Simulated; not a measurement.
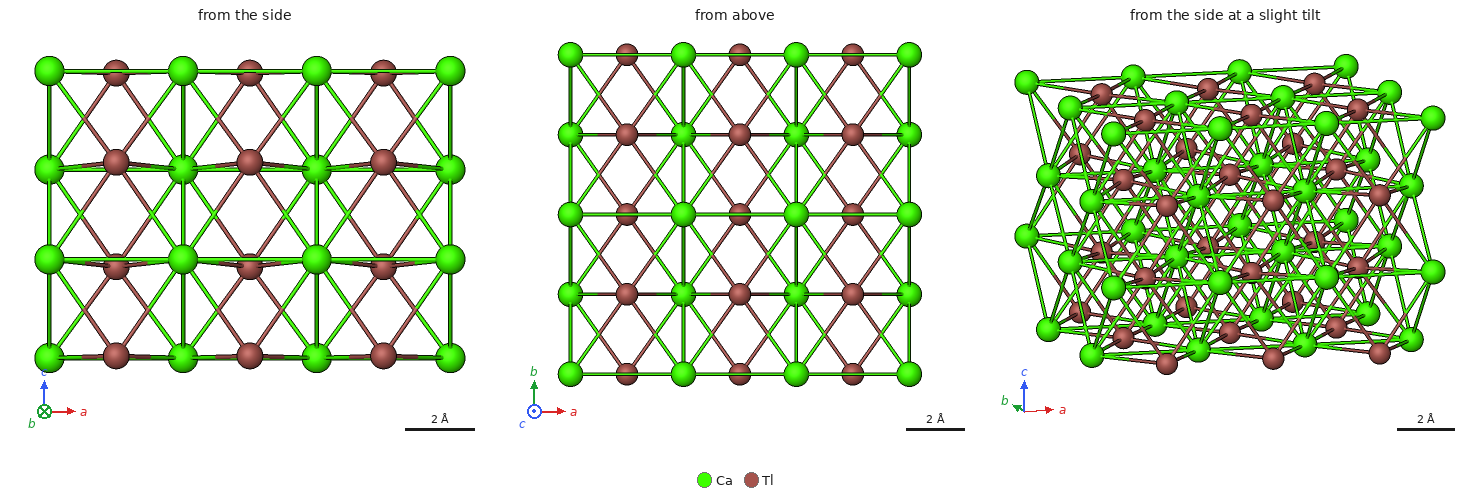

A ball-and-stick picture of a periodic slab, seen from the side, from above and from the side at a slight tilt. The surface normal points up in side views; the vacuum is left out. 3×2 cells are drawn in the plane, with atoms at the edges repeated.

The cell holds 4 Ca, 4 Tl. The slab was cut from bulk CaTl (Pm-3m).

Give the termination of both faces.

The top face ends in Ca and Tl, the bottom face in Ca and Tl. The two faces are alike.

How far apart are the outermost atoms along the normal?

About 8 Å from the lowest to the highest atom.

State the number of planes and their content from above.

Four planes: CaTl / CaTl / CaTl / CaTl.

What is the orientation of the surface?

(1 1 0).

Setup: DFT PBE, scalar-relativistic, plane waves, PAW; plane waves to 420 eV, the zone sampled with 9×6×1 points, Gaussian smearing of 0.1 eV, no spin polarisation.

What work functions does the calculation give?

3.30 eV on both faces.

The initial geometry was a structure type filled with these elements by a generator (whether the compound takes this form wasn't checked); a slab was cut from it. The atoms were relaxed in a fixed cell with DFT PBE, scalar-relativistic, plane waves, PAW.

The PBE relaxation behind this (8 atoms in its input) took 2.9 min on 2 threads of Arm Neoverse V1, with a peak memory of 0.9 GiB. The command was `dft run input.yaml --threads 2 --pin off --max-ram 5632MiB --backend cpu --events-out ev --progress --plain --runs-dir out`. The host was shared with other jobs. The program was a development build.
